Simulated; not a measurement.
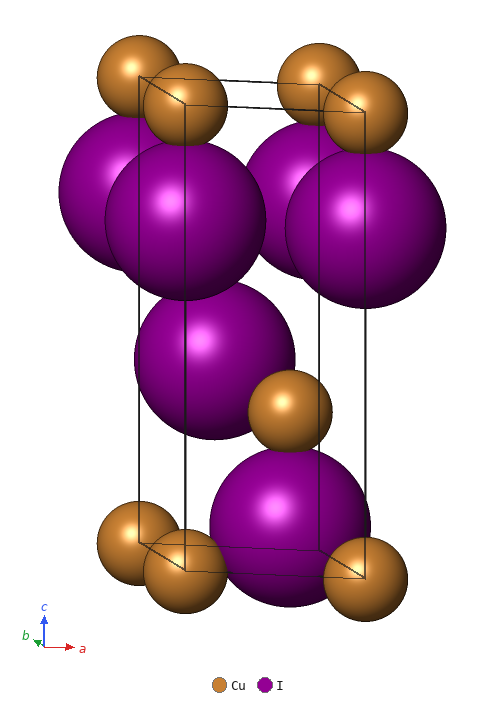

A space-filling rendering, viewed slightly off an axis. Atoms at the boundary of the conventional unit cell (the box) are drawn once for each face, edge or corner they touch.

CuI, space group R3m (No. 160), a = 4.260 Å, b = 4.260 Å, c = 10.733 Å, α = 90.00°, β = 90.00°, γ = 120.00°. Origin of the cell: a structure type filled with these elements by a generator (whether the compound takes this form wasn't checked). The cell was then strained or its atoms displaced on purpose. It was run through an electronic-structure code as a DFT input.

This one geometry was computed with an electronic-structure code (DFT, plane waves, PAW) at three levels of theory: r2SCAN, HSE06 and PBE. It was relaxed with r2SCAN and then strained.

Question: How does the band gap change with the level of theory?

Answer: PBE: a gap of 1.08 eV, direct; r2SCAN: a gap of 1.56 eV, direct; HSE06: a gap of 2.58 eV, direct.

Question: Collect the results in a table.

Answer:
| level | cutoff (eV) | k-mesh of the run's cell | gap (eV) | pressure (GPa) |
| --- | --- | --- | --- | --- |
| r2SCAN | 500 | 8×8×8 | 1.56 | -1.2 |
| HSE06 | 420 | 6×6×6 | 2.58 | 0.2 |
| PBE | 420 | 8×8×8 | 1.08 | 0.0 |

Gaps are taken on the k-mesh, the band path or extra points of each run.

Wall time of the runs with 2 atoms in the input: PBE single point, 5.4 s; r2SCAN single point, 13 s; HSE06 single point, 2.6 min. They ran on 4 threads (processor not recorded). Launch command: `dft run input.yaml --threads 4 --pin off --max-ram 3686MiB --backend cpu --events-out ev --progress --plain --runs-dir out`. The times give a sense of scale, and aren't a controlled comparison. The program was a development build.
